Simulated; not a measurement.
TaW

The calculation's input:

```
crystal:
  lattice:
    - [1.5188611121, 0.876914872, 4.3875319053]
    - [-1.5188611121, 0.876914872, 4.3875319053]
    - [0.0, -1.7538297439, 4.3875319053]
  atoms:
    - { symbol: Ta, position: [0.0, 0.0, 0.0] }
    - { symbol: W, position: [0.5, 0.5, 0.5] }
basis:
  ecutwfc: 420
kpoints:
  mp_grid: { grid: [24, 24, 24] }
hamiltonian:
  xc: pbe
scf:
  occupations: { method: gaussian, width: 0.1 }
output:
  forces: true
  stress: true
  eigenvalues: true
  write_density: true
  write_potential: true
  elf: true
  volumetric_format: npy
relax:
  adjacent_minimum: "off"
  f_tol: 0.01
  max_steps: 80
  cell: { stress_tol: 0.05 }
```

Run with:

```sh
dft run input.yaml --threads 1 --pin off --max-ram 2560MiB --backend cpu --events-out ev --progress --plain --runs-dir out
```

Below, planes, directions and counts refer to the conventional cell (a = 3.07 Å, b = 3.07 Å, c = 12.96 Å, α = 90.00°, β = 90.00°, γ = 120.00°).

The fields are those of the run's last geometry, not of the input's.

Space group R-3m; a structure generated by program, which may or may not match a known phase; computed without spin polarisation.

Theory: DFT PBE, scalar-relativistic, plane waves, PAW.

### What will maps of the valence pseudo-density and electron localisation function show?

W–W (3.07 Å): ρ at the midpoint is about 0.27 e/Å³; the ELF is about 0.40 at the midpoint.
Ta–Ta (3.07 Å): ρ at the midpoint is about 0.24 e/Å³; the ELF is about 0.30 at the midpoint.

### Metal or insulator at this level of theory?

It has no gap at the Fermi level at this level of theory.

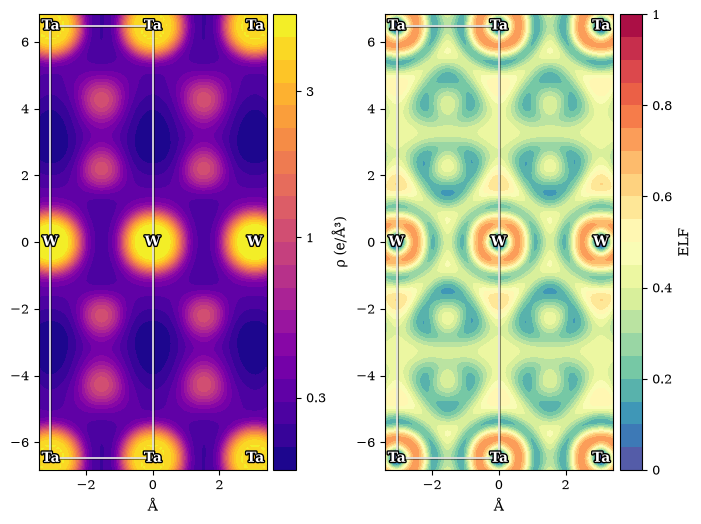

Computed valence pseudo-density and electron localisation function on the (010) plane of the conventional cell, in this order. Atoms just off the plane (Ta, 0.9 Å away and W, 0.9 Å away) can leave unmarked features too.

The density is the valence pseudo-density of a PAW calculation; it isn't the true density close to the nuclei.

Cost: a run of the PBE cell relaxation behind this (2 atoms in its input) took 4.7 min of wall time on one thread of Arm Neoverse V2, with a peak memory of 0.95 GiB. The host was shared, so the time is rough. The program was a development build.
